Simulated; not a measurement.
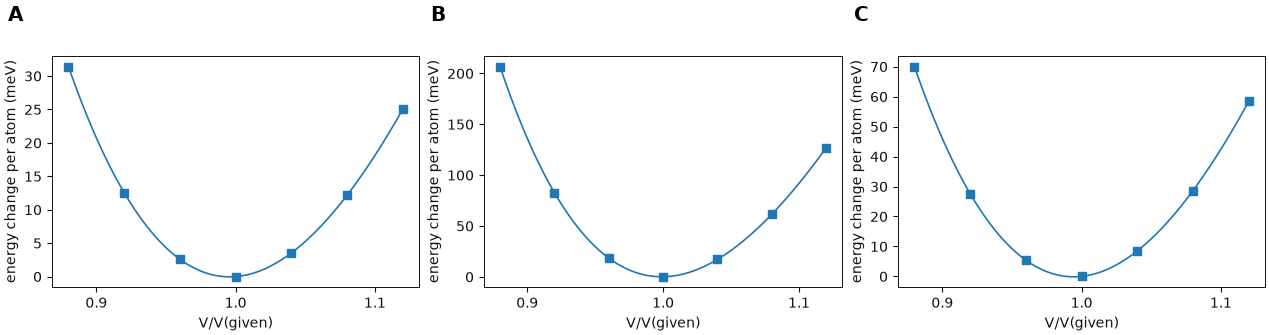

Each panel shows the energy change per atom against V/V(given) for one of these solids: Pt, Im-3m (No. 229), 16.1 Å³/atom; Ti, Pm-3m (No. 221), 19.2 Å³/atom; Yb, Fm-3m (No. 225), 38.9 Å³/atom.

How it was computed, with an electronic-structure code: plane-wave DFT, scalar-relativistic PAW made under PBE with cores redone for the functional, no dispersion; the given relaxed cell is scaled uniformly, energy at zero smearing counts from the unscaled cell, pressure at the given Fermi-Dirac smearing is positive in compression. Level: RPBE, no spin polarisation.

Match the panels to the solids.

A is Yb (energy change per atom from 0.00 meV to 31.41 meV, V0 38.74 Å³/atom, B0 16 GPa); B is Pt (energy change per atom from 0 meV to 207 meV, V0 16.12 Å³/atom, B0 220 GPa); C is Ti (energy change per atom from 0.00 meV to 70.02 meV, V0 19.09 Å³/atom, B0 74 GPa).

Timing: 21 timed runs behind this (RPBE equation of state) needed 0.6 to 2.7 s of wall time each (median 0.74 s), on 2 to 4 threads (processor not recorded). The program was a development build.
